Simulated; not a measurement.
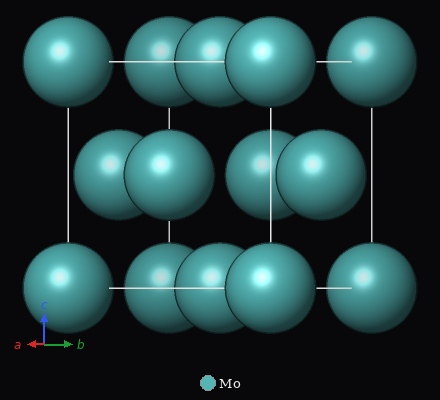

Mo (Fm-3m, No. 225): a calculation's starting geometry; the starting structure was generated, so it need not be a known form of this composition.

```cif
data_structure
_symmetry_space_group_name_H-M 'P 1'
_symmetry_Int_Tables_number 1
_cell_length_a 4.0019
_cell_length_b 4.0019
_cell_length_c 4.0019
_cell_angle_alpha 90.000
_cell_angle_beta 90.000
_cell_angle_gamma 90.000
_cell_volume 64.09
loop_
_atom_site_label
_atom_site_type_symbol
_atom_site_fract_x
_atom_site_fract_y
_atom_site_fract_z
_atom_site_occupancy
Mo1 Mo 0.00000 0.00000 0.00000 1
Mo2 Mo 0.00000 0.50000 0.50000 1
Mo3 Mo 0.50000 0.00000 0.50000 1
Mo4 Mo 0.50000 0.50000 0.00000 1
```

What will a Z-contrast image along [210] show? Simulation: incoherent imaging, intensity Z^1.7 per atom, probe width 0.50 Å, thin sample. The probe carries 15 % of its weight in a tail 2.5 times as wide. The display is stretched by a gamma of 0.65; percentages refer to the linear signal. Shot noise, a slight drift and the speckle of an amorphous layer were added.

The columns repeat on a rectangular net of 0.89 × 2.00 Å (plane group p2mm). All columns are alike (Mo). The shortest distance between visible columns is 0.89 Å in projection. Along the beam the structure repeats every 8.95 Å (by the cell; the image doesn't show it).

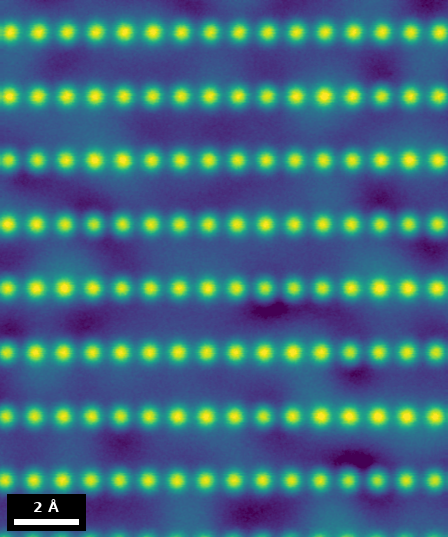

The simulated image.

Time and hardware: the PBE single point behind this took 4.8 s of wall time on 2 threads (processor not recorded). The program was a development build.
